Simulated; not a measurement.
## Molecular dynamics, with input and output: AlP

AlP (F-43m, 16 atoms in the cell), computed with DFT, r2SCAN, plane waves, PAW, no spin polarisation.

The structure was built on a prototype by a generator. The geometry comes from this level: r2SCAN. It belongs to a series of runs on one base structure; here: npt_langevin at 100 K.

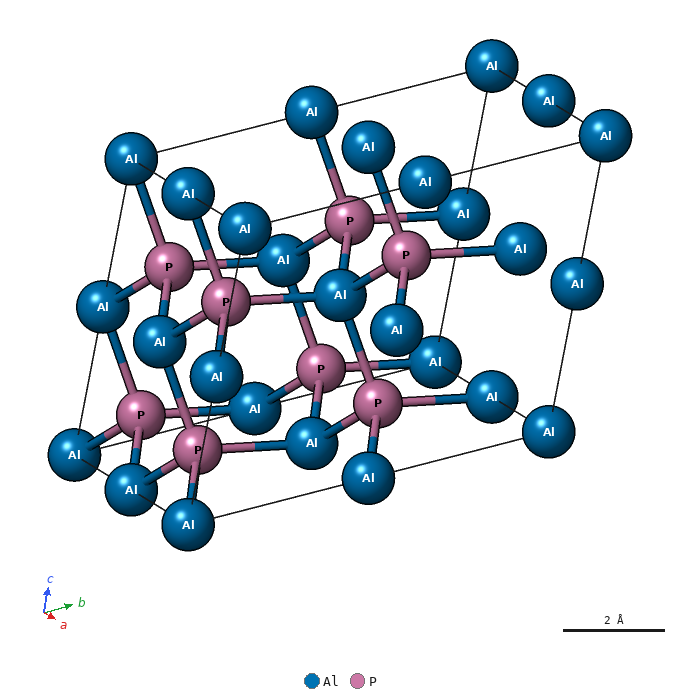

**Figure 1.** The structure as given in the input (ball-and-stick view of the cell of the calculation, seen slightly off an axis).

**Input**
```yaml
crystal:
  lattice:
    - [0.0, 5.4785144186, 5.4785144186]
    - [5.4785144186, 0.0, 5.4785144186]
    - [5.4785144186, 5.4785144186, 0.0]
  atoms:
    - { symbol: Al, position: [0.0, 0.0, 0.0] }
    - { symbol: P, position: [0.125, 0.125, 0.125] }
    - { symbol: Al, position: [0.0, 0.0, 0.5] }
    - { symbol: P, position: [0.125, 0.125, 0.625] }
    - { symbol: Al, position: [0.0, 0.5, 0.0] }
    - { symbol: P, position: [0.125, 0.625, 0.125] }
    - { symbol: Al, position: [0.0, 0.5, 0.5] }
    - { symbol: P, position: [0.125, 0.625, 0.625] }
    - { symbol: Al, position: [0.5, 0.0, 0.0] }
    - { symbol: P, position: [0.625, 0.125, 0.125] }
    - { symbol: Al, position: [0.5, 0.0, 0.5] }
    - { symbol: P, position: [0.625, 0.125, 0.625] }
    - { symbol: Al, position: [0.5, 0.5, 0.0] }
    - { symbol: P, position: [0.625, 0.625, 0.125] }
    - { symbol: Al, position: [0.5, 0.5, 0.5] }
    - { symbol: P, position: [0.625, 0.625, 0.625] }
kpoints:
  mp_grid: { grid: [2, 2, 2] }
hamiltonian:
  xc: r2scan
scf:
  occupations: { method: fermi_dirac, width: 0.02 }
md:
  ensemble: npt_langevin
  temperature: 100
  timestep: 2.0
  n_steps: 20
  initial_velocities: maxwell_boltzmann
  seed: 972
```

Machine: 4 threads of an Arm (aarch64) CPU, shared host.

Launched with:
```bash
dft run input.yaml --threads 4 --pin off --max-ram 3686MiB --backend cpu --events-out ev --progress --plain --runs-dir out
```

**What the program printed**
```
Warning: md: disabling space-group detection — thermal motion breaks the input geometry's symmetry, so no spatial operation reduces the k-mesh or symmetrises the density; time reversal is kept, so that k and −k are solved as one point where they differ and the mesh holds both, and exact exchange and, on two spinor components, a DFT+U term hold to it where the run has them: on two components no moment then forms, and a state that bears one, which a typed moment (crystal.atoms[].spin; refused beside efield: under a hybrid functional) reaches, can lie lower, under hf by electronvolts; crystal.symmetry.detect: false (a key that needs symmetry detection or time reversal refuses this as the deck is read) with time_reversal: false beside it drops time reversal too
Engine: dft, aarch64-unknown-linux-gnu
Pseudopotentials: kind: paw
Pseudopotential: Al, paw, valence charge 3, recommended cutoff 500 eV (meta_gga), Al.paw
Pseudopotential: P, paw, valence charge 5, recommended cutoff 500 eV (meta_gga), P.paw
Functional definition: r2SCAN
  parameter k0 = 0.174
  parameter k1 = 0.065
  parameter a1 = 4.9479
  exchange = r2scan_x(k0 = k0, k1 = k1, a1 = a1)
  correlation = r2scan_c
Crystal: 16 atoms, lattice volume = 328.866 Å³
Basis set: ecut = 500 eV (smoothed over ±3.0 %; plane waves to 520.2 eV, density to 2080.8 eV), 8801 PW (Γ), exchange–correlation on 240×240×240 points (64 copies of the dense FFT grid, shifted against one another)
Bands: 48, of which v1, the nominal top of the filled ones, is band 32 counted from 1 (31 counted from 0)
Symmetry: 1 space group operations
k-points: 8
Non-local potential: Al, projectors of the file, l = 0: 2, l = 1: 2, l = 2: 1
Non-local potential: P, projectors of the file, l = 0: 2, l = 1: 2, l = 2: 2
PAW form: soft (Blöchl's): semilocal exchange-correlation on the pseudo side does not see the compensation charge
PAW frozen core: Al, regenerated for the run's functional (the file was generated under x = pbe(κ = 0.804, μ = 0.2195149727645171), c = pbe(β = 0.06672455060314922))
PAW frozen core: P, regenerated for the run's functional (the file was generated under x = pbe(κ = 0.804, μ = 0.2195149727645171), c = pbe(β = 0.06672455060314922))
PAW one-centre angular grid: Al, 302 points (default); XC on 160 Gauss nodes
PAW one-centre angular grid: P, 302 points (default); XC on 160 Gauss nodes
Initial density: superposition of atomic densities (neutral atoms: chi_scale 0, normalization atom), corrected by the library's trained network
Initial wavefunctions: pseudopotential atomic-orbital guess
Functional: x = r2scan, c = r2scan; τ floored in thin density (d = 2e-4 eV/Å³)
SCF iter   1: F=—  HF=-10407.579920 eV  |F-HF|=—  |Δ(HF+E_count)|=         —  Δρ=3.41e-3  dr2=3.32e-2  dr2_τ=1.09e-1  ethr=1.77e-3  ⟨swp⟩=9.4  Hψ=2068  notcnv=0  defer=18
preconditioner: auto → Resta (q_TF=auto, 2.077 Å⁻¹)  ε∞=4.2  [insulator: Δε(μ)=1.872 eV  Ē_g=9.153 eV  σ=0.020 eV  W_gap=1.00  n_scr=58 (ndim 8)  ℏωp=16.4 eV  f_vac=0.000  D(μ)=0.00/eV (n_scr^D=0)  ε∞_Penn≈4.2]
SCF iter   2: F=—  HF=-10407.846502 eV  |F-HF|=—  |Δ(HF+E_count)|=   2.67e-1  Δρ=2.64e-3  dr2=2.38e-2  dr2_τ=1.88e-4  ethr=5.19e-5  ⟨swp⟩=3.6  Hψ=898  notcnv=0  defer=72
SCF iter   3: F=—  HF=-10407.845544 eV  |F-HF|=—  |Δ(HF+E_count)|=   9.58e-4  Δρ=6.61e-4  dr2=1.97e-3  dr2_τ=1.07e-4  ethr=3.72e-5  ⟨swp⟩=2.5  Hψ=624  notcnv=0  defer=8
automatic band count: iteration 3 solves 40 bands in place of 48: the levels show a gap, and the empty bands left out lie too high to hold charge; the band table lists the bands solved (type scf.n_extra_bands for more)
SCF iter   4: F=—  HF=-10407.845924 eV  |F-HF|=—  |Δ(HF+E_count)|=   3.80e-4  Δρ=4.14e-4  dr2=8.21e-4  dr2_τ=1.02e-5  ethr=3.08e-6  ⟨swp⟩=2.6  Hψ=550  notcnv=0  defer=8
SCF iter   5: F=—  HF=-10407.845872 eV  |F-HF|=—  |Δ(HF+E_count)|=   5.20e-5  Δρ=1.14e-4  dr2=6.62e-5  dr2_τ=4.12e-7  ethr=1.28e-6  ⟨swp⟩=2.0  Hψ=568  notcnv=0  defer=8
SCF iter   6: F=—  HF=-10407.845902 eV  |F-HF|=—  |Δ(HF+E_count)|=   3.07e-5  Δρ=4.16e-5  dr2=9.22e-6  dr2_τ=3.83e-8  ethr=1.03e-7  ⟨swp⟩=2.6  Hψ=576  notcnv=0  defer=8
SCF iter   7: F=—  HF=-10407.845993 eV  |F-HF|=—  |Δ(HF+E_count)|=   9.01e-5  Δρ=1.11e-5  dr2=6.57e-7  dr2_τ=2.57e-9  ethr=1.44e-8  ⟨swp⟩=2.5  Hψ=555  notcnv=0  defer=8
SCF iter   8: F=-10407.845993 eV  HF=-10407.845993 eV  |F-HF|=3.28e-9  |Δ(HF+E_count)|=   5.42e-8  Δρ=1.60e-6  dr2=1.42e-8  dr2_τ=7.09e-11  ethr=2.50e-11  ⟨swp⟩=4.1  Hψ=1587  notcnv=0
SCF 1 converged in 8 iterations: F = -10407.845993 eV  dr2 = 1.42e-8
  greatest PAW one-centre occupation: 0.773 electrons in one spin orbital (limit 2), on the P atom at site 7 (counted from 0), in its partial waves of l = 0
md step     0: t =     0.00 fs  T =    93.8 K  F+E_penalty+E_count = -10407.84599258 eV  E_kin = 0.193890 eV  conserved = -10407.70204562 eV  P_inst = 0.4301 GPa  V = 328.8656 Å³  selection 1  (8 SCF iters)
Crystal: 16 atoms, lattice volume = 328.857 Å³
Initial density: handed on by an earlier stage of this run
Initial wavefunctions: those handed on with the density
iter 1 solved again at ethr=1.04e-6 eV; its pass at ethr=3.10e-3 eV (dr2=6.66e-4 eV) is discarded
SCF iter   1: F=—  HF=-10407.843537 eV  |F-HF|=—  |Δ(HF+E_count)|=         —  Δρ=4.49e-4  dr2=8.32e-4  dr2_τ=2.54e-4  ethr=1.04e-6  ⟨swp⟩=3.2  Hψ=1856  notcnv=0
automatic band count: iteration 1 solves 39 bands in place of 48: the levels show a gap, and the empty bands left out lie too high to hold charge; the band table lists the bands solved (type scf.n_extra_bands for more)
preconditioner: auto → Resta (q_TF=auto, 2.077 Å⁻¹)  ε∞=5.2  [insulator: Δε(μ)=1.892 eV  Ē_g=7.982 eV  σ=0.020 eV  W_gap=1.00  n_scr=58 (ndim 8)  ℏωp=16.4 eV  f_vac=0.000  D(μ)=0.00/eV (n_scr^D=0)  ε∞_Penn≈5.2]
SCF iter   2: F=—  HF=-10407.843656 eV  |F-HF|=—  |Δ(HF+E_count)|=   1.19e-4  Δρ=2.68e-4  dr2=2.64e-4  dr2_τ=2.00e-6  ethr=1.04e-6  ⟨swp⟩=2.6  Hψ=559  notcnv=0
SCF iter   3: F=—  HF=-10407.843663 eV  |F-HF|=—  |Δ(HF+E_count)|=   7.06e-6  Δρ=3.95e-5  dr2=8.26e-6  dr2_τ=1.14e-7  ethr=4.13e-7  ⟨swp⟩=2.8  Hψ=546  notcnv=0
SCF iter   4: F=—  HF=-10407.843774 eV  |F-HF|=—  |Δ(HF+E_count)|=   1.11e-4  Δρ=9.21e-6  dr2=5.47e-7  dr2_τ=6.90e-9  ethr=1.29e-8  ⟨swp⟩=2.5  Hψ=616  notcnv=0
SCF iter   5: F=—  HF=-10407.843774 eV  |F-HF|=—  |Δ(HF+E_count)|=   1.97e-7  Δρ=2.31e-6  dr2=2.55e-8  dr2_τ=6.87e-10  ethr=8.55e-10  ⟨swp⟩=2.1  Hψ=544  notcnv=0
SCF iter   6: F=-10407.843774 eV  HF=-10407.843774 eV  |F-HF|=7.09e-11  |Δ(HF+E_count)|=   9.93e-9  Δρ=4.42e-7  dr2=9.89e-10  dr2_τ=4.25e-11  ethr=2.50e-11  ⟨swp⟩=5.0  Hψ=1252  notcnv=0
SCF 2 converged in 6 iterations: F = -10407.843774 eV  dr2 = 9.89e-10
  greatest PAW one-centre occupation: 0.773 electrons in one spin orbital (limit 2), on the P atom at site 5 (counted from 0), in its partial waves of l = 0
md step     1: t =     2.00 fs  T =    94.8 K  F+E_penalty+E_count = -10407.84377426 eV  E_kin = 0.196094 eV  conserved = -10407.70204002 eV  P_inst = 0.4345 GPa  V = 328.8565 Å³  selection 1  (6 SCF iters)
[... from here on the SCF iterations and repeated set-up lines of each step are left out, up to the last step ...]
SCF 3 converged in 6 iterations: F = -10407.837254 eV  dr2 = 1.01e-9
md step     2: t =     4.00 fs  T =    96.3 K  F+E_penalty+E_count = -10407.83725377 eV  E_kin = 0.199251 eV  conserved = -10407.70204953 eV  P_inst = 0.4351 GPa  V = 328.8701 Å³  selection 1  (6 SCF iters)
SCF 4 converged in 6 iterations: F = -10407.827254 eV  dr2 = 1.03e-9
md step     3: t =     6.00 fs  T =    87.0 K  F+E_penalty+E_count = -10407.82725397 eV  E_kin = 0.179867 eV  conserved = -10407.70192658 eV  P_inst = 0.4272 GPa  V = 328.8930 Å³  selection 1  (6 SCF iters)
SCF 5 converged in 6 iterations: F = -10407.815274 eV  dr2 = 9.00e-10
md step     4: t =     8.00 fs  T =    76.6 K  F+E_penalty+E_count = -10407.81527444 eV  E_kin = 0.158508 eV  conserved = -10407.70186220 eV  P_inst = 0.4184 GPa  V = 328.9184 Å³  selection 1  (6 SCF iters)
SCF 6 converged in 4 iterations: F = -10407.802294 eV  dr2 = 7.21e-9
md step     5: t =    10.00 fs  T =    70.1 K  F+E_penalty+E_count = -10407.80229372 eV  E_kin = 0.144973 eV  conserved = -10407.70180820 eV  P_inst = 0.3954 GPa  V = 329.0037 Å³  selection 1  (4 SCF iters)
SCF 7 converged in 4 iterations: F = -10407.788294 eV  dr2 = 8.81e-9
md step     6: t =    12.00 fs  T =    70.4 K  F+E_penalty+E_count = -10407.78829368 eV  E_kin = 0.145677 eV  conserved = -10407.70181816 eV  P_inst = 0.3581 GPa  V = 329.1588 Å³  selection 1  (4 SCF iters)
SCF 8 converged in 5 iterations: F = -10407.773640 eV  dr2 = 7.47e-10
md step     7: t =    14.00 fs  T =    68.1 K  F+E_penalty+E_count = -10407.77363961 eV  E_kin = 0.140794 eV  conserved = -10407.70176471 eV  P_inst = 0.3065 GPa  V = 329.3598 Å³  selection 1  (5 SCF iters)
SCF 9 converged in 4 iterations: F = -10407.760517 eV  dr2 = 1.23e-8
md step     8: t =    16.00 fs  T =    64.2 K  F+E_penalty+E_count = -10407.76051670 eV  E_kin = 0.132820 eV  conserved = -10407.70168785 eV  P_inst = 0.2508 GPa  V = 329.5641 Å³  selection 1  (4 SCF iters)
SCF 10 converged in 4 iterations: F = -10407.749748 eV  dr2 = 1.13e-8
md step     9: t =    18.00 fs  T =    56.4 K  F+E_penalty+E_count = -10407.74974803 eV  E_kin = 0.116653 eV  conserved = -10407.70165882 eV  P_inst = 0.1865 GPa  V = 329.7801 Å³  selection 1  (4 SCF iters)
SCF 11 converged in 5 iterations: F = -10407.742332 eV  dr2 = 7.50e-9
md step    10: t =    20.00 fs  T =    57.5 K  F+E_penalty+E_count = -10407.74233196 eV  E_kin = 0.118869 eV  conserved = -10407.70165117 eV  P_inst = 0.1221 GPa  V = 330.0078 Å³  selection 1  (5 SCF iters)
SCF 12 converged in 4 iterations: F = -10407.738113 eV  dr2 = 1.28e-8
md step    11: t =    22.00 fs  T =    54.8 K  F+E_penalty+E_count = -10407.73811285 eV  E_kin = 0.113314 eV  conserved = -10407.70166796 eV  P_inst = 0.0529 GPa  V = 330.2343 Å³  selection 1  (4 SCF iters)
SCF 13 converged in 5 iterations: F = -10407.737460 eV  dr2 = 6.55e-10
md step    12: t =    24.00 fs  T =    57.7 K  F+E_penalty+E_count = -10407.73745978 eV  E_kin = 0.119326 eV  conserved = -10407.70174776 eV  P_inst = -0.0031 GPa  V = 330.4157 Å³  selection 1  (5 SCF iters)
SCF 14 converged in 5 iterations: F = -10407.740429 eV  dr2 = 7.73e-10
md step    13: t =    26.00 fs  T =    63.3 K  F+E_penalty+E_count = -10407.74042895 eV  E_kin = 0.130832 eV  conserved = -10407.70181048 eV  P_inst = -0.0408 GPa  V = 330.5257 Å³  selection 1  (5 SCF iters)
SCF 15 converged in 4 iterations: F = -10407.744058 eV  dr2 = 1.25e-8
md step    14: t =    28.00 fs  T =    72.5 K  F+E_penalty+E_count = -10407.74405812 eV  E_kin = 0.149846 eV  conserved = -10407.70190047 eV  P_inst = -0.0689 GPa  V = 330.6031 Å³  selection 1  (4 SCF iters)
SCF 16 converged in 5 iterations: F = -10407.746759 eV  dr2 = 7.00e-10
md step    15: t =    30.00 fs  T =    74.8 K  F+E_penalty+E_count = -10407.74675924 eV  E_kin = 0.154634 eV  conserved = -10407.70198535 eV  P_inst = -0.0992 GPa  V = 330.6704 Å³  selection 1  (5 SCF iters)
SCF 17 converged in 5 iterations: F = -10407.749394 eV  dr2 = 7.19e-10
md step    16: t =    32.00 fs  T =    79.7 K  F+E_penalty+E_count = -10407.74939374 eV  E_kin = 0.164897 eV  conserved = -10407.70209810 eV  P_inst = -0.1302 GPa  V = 330.7457 Å³  selection 1  (5 SCF iters)
SCF 18 converged in 4 iterations: F = -10407.751196 eV  dr2 = 1.57e-8
md step    17: t =    34.00 fs  T =    86.9 K  F+E_penalty+E_count = -10407.75119556 eV  E_kin = 0.179813 eV  conserved = -10407.70219310 eV  P_inst = -0.1465 GPa  V = 330.7754 Å³  selection 1  (4 SCF iters)
SCF 19 converged in 5 iterations: F = -10407.749356 eV  dr2 = 7.48e-10
md step    18: t =    36.00 fs  T =    83.6 K  F+E_penalty+E_count = -10407.74935558 eV  E_kin = 0.172819 eV  conserved = -10407.70212624 eV  P_inst = -0.1464 GPa  V = 330.7311 Å³  selection 1  (5 SCF iters)
SCF 20 converged in 5 iterations: F = -10407.744264 eV  dr2 = 9.14e-10
md step    19: t =    38.00 fs  T =    79.4 K  F+E_penalty+E_count = -10407.74426448 eV  E_kin = 0.164152 eV  conserved = -10407.70212017 eV  P_inst = -0.1408 GPa  V = 330.6764 Å³  selection 1  (5 SCF iters)
Crystal: 16 atoms, lattice volume = 330.665 Å³
iter 1 solved again at ethr=1.10e-6 eV; its pass at ethr=3.10e-3 eV (dr2=7.07e-4 eV) is discarded
SCF iter   1: F=—  HF=-10407.736529 eV  |F-HF|=—  |Δ(HF+E_count)|=         —  Δρ=4.06e-4  dr2=8.39e-4  dr2_τ=1.69e-4  ethr=1.10e-6  ⟨swp⟩=3.2  Hψ=2189  notcnv=0
automatic band count: iteration 1 solves 39 bands in place of 48: the levels show a gap, and the empty bands left out lie too high to hold charge; the band table lists the bands solved (type scf.n_extra_bands for more)
preconditioner: auto → Resta (q_TF=auto, 2.075 Å⁻¹)  ε∞=5.2  [insulator: Δε(μ)=1.841 eV  Ē_g=7.950 eV  σ=0.020 eV  W_gap=1.00  n_scr=58 (ndim 8)  ℏωp=16.3 eV  f_vac=0.000  D(μ)=0.00/eV (n_scr^D=0)  ε∞_Penn≈5.2]
SCF iter   2: F=—  HF=-10407.736638 eV  |F-HF|=—  |Δ(HF+E_count)|=   1.08e-4  Δρ=2.39e-4  dr2=2.56e-4  dr2_τ=1.68e-6  ethr=1.10e-6  ⟨swp⟩=2.5  Hψ=565  notcnv=0
SCF iter   3: F=—  HF=-10407.736628 eV  |F-HF|=—  |Δ(HF+E_count)|=   9.48e-6  Δρ=4.25e-5  dr2=1.18e-5  dr2_τ=1.18e-7  ethr=4.00e-7  ⟨swp⟩=2.4  Hψ=518  notcnv=0
SCF iter   4: F=—  HF=-10407.736732 eV  |F-HF|=—  |Δ(HF+E_count)|=   1.03e-4  Δρ=9.31e-6  dr2=6.09e-7  dr2_τ=8.62e-9  ethr=1.84e-8  ⟨swp⟩=2.6  Hψ=628  notcnv=0
SCF iter   5: F=—  HF=-10407.736732 eV  |F-HF|=—  |Δ(HF+E_count)|=   1.61e-7  Δρ=2.42e-6  dr2=2.85e-8  dr2_τ=7.37e-10  ethr=9.51e-10  ⟨swp⟩=2.5  Hψ=583  notcnv=0
SCF iter   6: F=-10407.736732 eV  HF=-10407.736732 eV  |F-HF|=1.82e-11  |Δ(HF+E_count)|=   1.11e-8  Δρ=4.59e-7  dr2=1.13e-9  dr2_τ=5.25e-11  ethr=2.50e-11  ⟨swp⟩=5.0  Hψ=1266  notcnv=0
SCF 21 converged in 6 iterations: F = -10407.736732 eV  dr2 = 1.13e-9
  greatest PAW one-centre occupation: 0.774 electrons in one spin orbital (limit 2), on the P atom at site 1 (counted from 0), in its partial waves of l = 0
md step    20: t =    40.00 fs  T =    84.2 K  F+E_penalty+E_count = -10407.73673173 eV  E_kin = 0.174083 eV  conserved = -10407.70215076 eV  P_inst = -0.1390 GPa  V = 330.6654 Å³  selection 1  (6 SCF iters)
Basis set: ecut = 500 eV, 8393 PW (Γ), exchange–correlation on 240×240×240 points (64 copies of the dense FFT grid, shifted against one another)
Initial wavefunctions: pseudopotential atomic-orbital guess (no wavefunctions were taken with the density)
iter 1 solved again at ethr=2.22e-7 eV; its pass at ethr=3.10e-3 eV (dr2=1.42e-4 eV) is discarded
SCF iter   1: F=—  HF=-10407.736565 eV  |F-HF|=—  |Δ(HF+E_count)|=         —  Δρ=2.18e-6  dr2=3.08e-9  dr2_τ=5.31e-9  ethr=2.22e-7  ⟨swp⟩=8.5  Hψ=3980  notcnv=0  defer=14
eigensolver tolerance schedule: the retry pair's looser diagonalisation over-reported the residual by 46157.23 of it (diagonalisation noise at an unbounded share of the residual, at the tolerance the schedule requests for it); recorded, not acted on — ethr = c·dr2/N_el stays at c = 1.0e-1
preconditioner: auto → Resta (q_TF=auto, 2.075 Å⁻¹)  ε∞=4.2  [insulator: Δε(μ)=1.840 eV  Ē_g=9.088 eV  σ=0.020 eV  W_gap=1.00  n_scr=58 (ndim 8)  ℏωp=16.3 eV  f_vac=0.000  D(μ)=0.00/eV (n_scr^D=0)  ε∞_Penn≈4.2]
SCF iter   2: F=—  HF=-10407.736661 eV  |F-HF|=—  |Δ(HF+E_count)|=   9.60e-5  Δρ=1.13e-6  dr2=9.41e-10  dr2_τ=3.87e-10  ethr=4.82e-12  ⟨swp⟩=6.1  Hψ=1524  notcnv=0
SCF iter   3: F=-10407.736661 eV  HF=-10407.736661 eV  |F-HF|=1.64e-9  |Δ(HF+E_count)|=   6.06e-9  Δρ=5.33e-7  dr2=2.31e-10  dr2_τ=6.57e-11  ethr=1.47e-12  ⟨swp⟩=2.0  Hψ=1186  notcnv=0
SCF 22 converged in 3 iterations: F = -10407.736661 eV  dr2 = 2.31e-10
SCF converged after 3 iterations
Free energy (F): -10407.736661 eV
Harris-Foulkes:  -10407.736661 eV  (|F-HF|=1.64e-9)
Internal energy: -10407.736661 eV  (E = F + TS)
E sigma→0 (E₀):  -10407.736661 eV
Fermi energy:    5.730464 eV
--- Per-component energies (eV) ---
  E_band       = 13.934741
  E_kinetic    = 752.643997
  E_local      = -663.898931  (includes V_loc(G=0)·N_el)
  E_nonlocal   = 345.603045
  E_hartree    = 205.473174
  E_xc         = -765.259151
  E_vxc        = -773.269544  (∫ρ·V_xc dr)
  E_paw        = -8392.330802  (= ΣΔE_a)
  E_vpaw       = -90.622287  (= ΣTr[D̂ρ^β])
  E_aug_tail   = -0.000002  (compensation charges beyond the density's cutoff)
  E_vtau       = 32.532034  (kinetic-family band-sum trace: ∫τ·v_τ [+ j·A + Jᵃ·Aᵃ] dr)
  E_ewald      = -1888.760389
  E_core_change = -1.207602  (= ΣΔE_core)
  E_smearing   = -0.000000  (= −TS)
  E_closure    = 0.000000  (closes the sum)
  Σ components = -10407.736661   (vs F -10407.736661, Δ=0.00e0)
--- Forces (eV/Å), atoms counted from 1 ---
  atom   1  Al    -0.10302514     0.32399725    -0.12959192
  atom   2  P     -0.16419519     0.32214620    -0.39352181
  atom   3  Al     0.30126915     0.08380232    -0.05894932
  atom   4  P     -0.19268932    -0.22246045     0.00409709
  atom   5  Al     0.21097256    -0.11430481    -0.03138634
  atom   6  P      0.28014584    -0.24624552    -0.09481339
  atom   7  Al    -0.13977570     0.10721564     0.02927594
  atom   8  P     -0.04509250    -0.05844273     0.18097666
  atom   9  Al    -0.06352856     0.01776301     0.19785565
  atom  10  P      0.12130323    -0.19307174    -0.04048011
  atom  11  Al    -0.03699929     0.21654499     0.06762521
  atom  12  P     -0.05618034    -0.13408432     0.20984726
  atom  13  Al    -0.23792707     0.07739665     0.39726290
  atom  14  P      0.22142585     0.03730959    -0.16048847
  atom  15  Al    -0.22177148     0.20195525    -0.26030414
  atom  16  P      0.12607050    -0.41951037     0.08258780
  max |Σ_I F_I| component: 1.10e-5 eV/Å
--- Stress (GPa, compression-positive) ---
       -0.131365      -0.088888      -0.309386
       -0.088881      -0.216679       0.116684
       -0.309386       0.116680      -0.238097
  P = ⅓ Tr σ = -0.1954 GPa (-1.954 kbar)
--- MD trajectory: 20 steps, t = 0.0 → 40.0 fs ---
  final state: T = 84.2 K   F+E_penalty+E_count = -10407.73673173 eV   E_kin = 0.174083 eV
  conserved energy: peak-to-peak 5.419e-4 eV (3.387e-5 eV/atom) over 40.0 fs
  cell: V = 330.6654 Å³ at the end; means of 21 rows, the approach among them: V = 329.8724 Å³, P_inst = 0.1382 GPa
  mean static stress (GPa): xx 0.1159  yy 0.0872  zz 0.0612  yz -0.1015  xz -0.0158  xy -0.0858
  the result is of one more SCF, on plane waves selected at the last cell: its energy does not rank with the rows'
```

**Key numbers**

| quantity | value |
| --- | --- |
| outcome | finished |
| mean temperature over the second half | 72 K |
| trajectory | 20 steps, 40 fs |
| ensemble | npt_langevin |
| temperature in the input | 100 K |
| time step | 2.0 fs |
| space group of the start (tolerance 0.01 Å) | F-43m (216) |
| electrons treated | 64 |
| potential energy (free energy of the electrons) (last step) | −10407.7367 eV |
| Fermi energy (last step) | 5.730 eV |
| pressure (without the kinetic term) (last step) | −0.20 GPa |
| largest force (length of the vector) (last step) | 0.534 eV/Å |
| wall time | 3.9 min (CPU time 15 min) |
| peak memory | 1.8 GiB |

**Notes**

The k-point mesh may be coarse for a cell of this size, so the results may not be converged. So short a trajectory is not equilibrated. The logged temperature at the start can lie below the typed one, since it is counted over all degrees of freedom.
